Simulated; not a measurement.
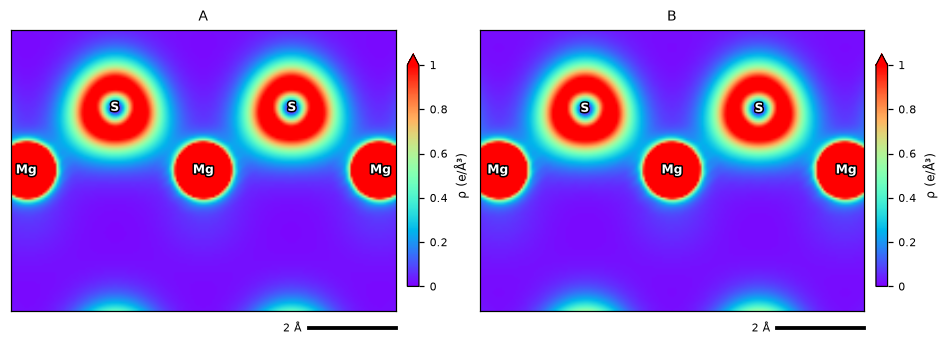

MgS. The valence electron density of two cells that differ in size, on the (101̄) plane of each (indices in the axes of the calculation cell), at one length scale and on one colour scale; one has 22.5 and the other 23.7 Å³ an atom.

Theory: DFT, PBE, PAW with the program's default frozen-core files, scalar-relativistic.

The density is the valence pseudo-density of a PAW calculation; it isn't the true density close to the nuclei.

The larger cell:

```yaml
crystal:
  lattice:
    - [0.00000, 2.87192, 2.87192]
    - [2.87192, 0.00000, 2.87192]
    - [2.87192, 2.87192, 0.00000]
  atoms:
    - { symbol: Mg, position: [0.00000, 0.00000, 0.00000] }
    - { symbol: S, position: [0.25000, 0.25000, 0.25000] }
```

The smaller cell: a = 3.994 Å, b = 3.994 Å, c = 3.994 Å, α = 60.00°, β = 60.00°, γ = 60.00°.

Which panel shows the smaller cell, and what does the compression change?

Panel B is the smaller cell, by 5 % in volume. From the larger cell to the smaller, the shortest Mg–S contact goes from 2.49 to 2.45 Å, and the density at its midpoint from 0.35 to 0.37 e/Å³; the pressure goes from −1.3 to 1.5 GPa; the Kohn–Sham gap goes from 3.3 eV to 3.5 eV.

Time and hardware: of two timed runs behind this (inputs of 2 atoms), the shorter took 7.6 s of wall time and the longer 7.7 s, on one thread (processor not recorded). Launch command: `dft run input.yaml --threads 1 --pin off --max-ram 2048MiB --backend cpu --events-out ev --progress --plain --runs-dir out`. The program was a development build.
